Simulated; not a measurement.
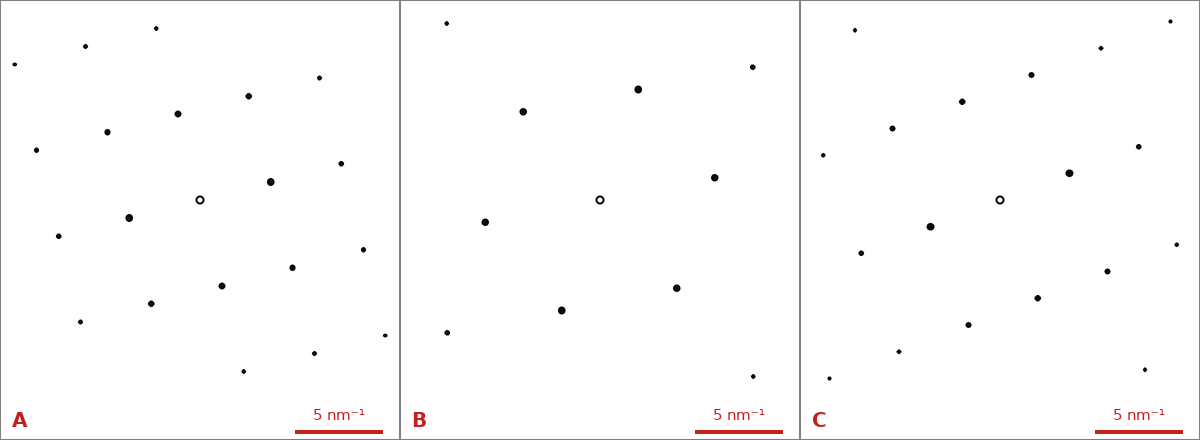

Kinematic electron diffraction patterns (300 kV, B = 0.5 Å², same scale, each along a low-index zone) of three structures of composition Ta, each relaxed at zero pressure with the program, DFT r2SCAN, scalar-relativistic, plane waves, PAW.

The structures (standard cells):
1. I4/mmm (No. 139), a = 2.777 Å, c = 4.766 Å, 2 atoms; generated start, possibly hypothetical
2. Fm-3m (No. 225), a = 4.208 Å, 4 atoms; generated start, possibly hypothetical
3. Im-3m (No. 229), a = 3.305 Å, 2 atoms; generated start, possibly hypothetical

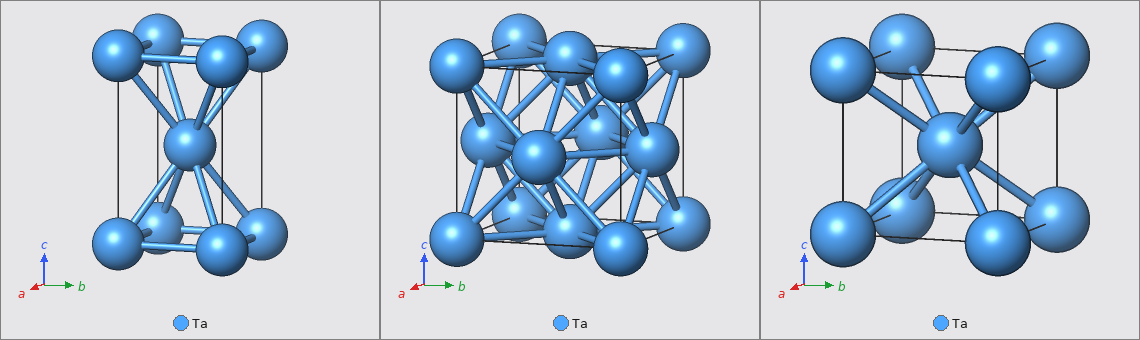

Drawings of the structures 1 to 3, from left to right (each may span several cells).

Which pattern belongs to which structure, and along which zone?

A is structure 1 along [110] or an equivalent direction: rectangular net of 0 0 2 at d = 2.38 Å and 1 -1 0 at d = 1.96 Å, 90.0° apart. B is structure 2 along [111] or an equivalent direction: hexagonal net of -2 2 0 at d = 1.49 Å and -2 0 2 at d = 1.49 Å, 60.0° apart. C is structure 3 along [110] or an equivalent direction: rectangular net of 1 -1 0 at d = 2.34 Å and 0 0 2 at d = 1.65 Å, 90.0° apart.

Rank the structures by their computed energy.

Structure 3 (Im-3m, 18.04 Å³ an atom) is the lowest of these; structure 1 (I4/mmm, 18.38 Å³ an atom) lies about 160 meV an atom higher; structure 2 (Fm-3m, 18.63 Å³ an atom) lies about 240 meV an atom higher. These are static energies at 0 K; other structures, not shown, may lie lower still.

Cost: 3 timed runs behind this (r2SCAN cell relaxation) took 35 s to 3.5 min of wall time each, on one thread (processor not recorded). The program was a development build.
